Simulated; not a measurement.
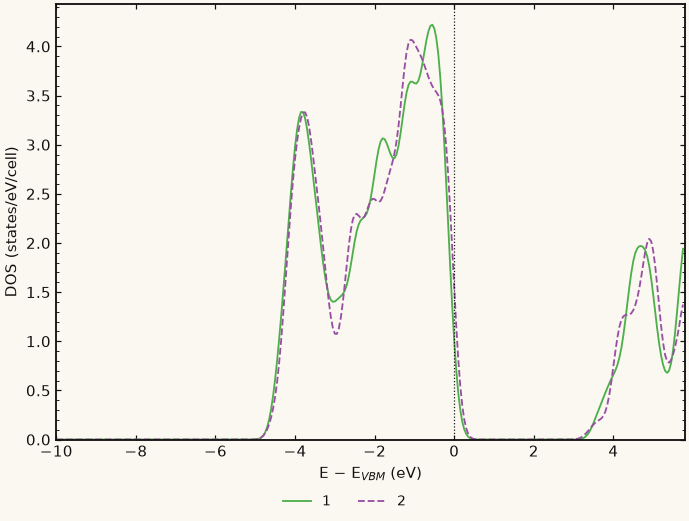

Densities of states of two runs on BeBr2, space group R-3m, 3 atoms in the cell, each from its own valence-band top, built from the levels of each run's k mesh with Gaussians 0.4 eV wide, which blur the band edges.

Input of the base run:

```
crystal:
  lattice:
    - [3.629357, 0.0, 0.0]
    - [-1.814678, 3.143118, 0.0]
    - [0.0, -2.095408, 5.917385]
  atoms:
    - { symbol: Be, position: [0.0, 0.0, 0.0] }
    - { symbol: Br, position: [0.25, 0.5, 0.75] }
    - { symbol: Br, position: [0.75, 0.5, 0.25] }
  symmetry: { tolerance: 0.0003 }
kpoints:
  mp_grid: { grid: [6, 6, 6], shift: [0, 0, 0] }
magnetization:
  spin_polarized: false
scf:
  occupations: { method: fermi_dirac }
hamiltonian:
  pseudopotentials: { kind: paw }
  xc: pbe
basis:
  ecutwfc: 420
output:
  forces: true
  stress: true
  eigenvalues: true
```

Run as:
```bash
dft run input.yaml --threads 1 --pin off --max-ram 2560MiB --backend cpu --events-out ev --progress --plain --runs-dir out
```

The second run changes kpoints.mp_grid.shift from [0, 0, 0] to [0.5, 0.5, 0.5].

Which curve is the changed run?

Answer. Curve 1. The base run has a gap of 3.46 eV on its mesh; the changed run has a gap of 3.61 eV on its mesh. The shifted mesh leaves out Γ and other symmetric points, so it misses a band edge and overstates the gap. The free energy falls by 0.7 meV an atom.

On the base run: The structure was built from a prototype or by substitution, so it need not be a known phase. The atoms aren't at rest in this cell (largest force 1.3 eV/Å), so the relaxed material can differ.

Of two timed runs behind this (inputs of 3 atoms), the shorter needed 1.4 s of wall time and the longer 3.3 s, on one thread of Arm Neoverse V2. The hosts were shared, and the program was a development build.
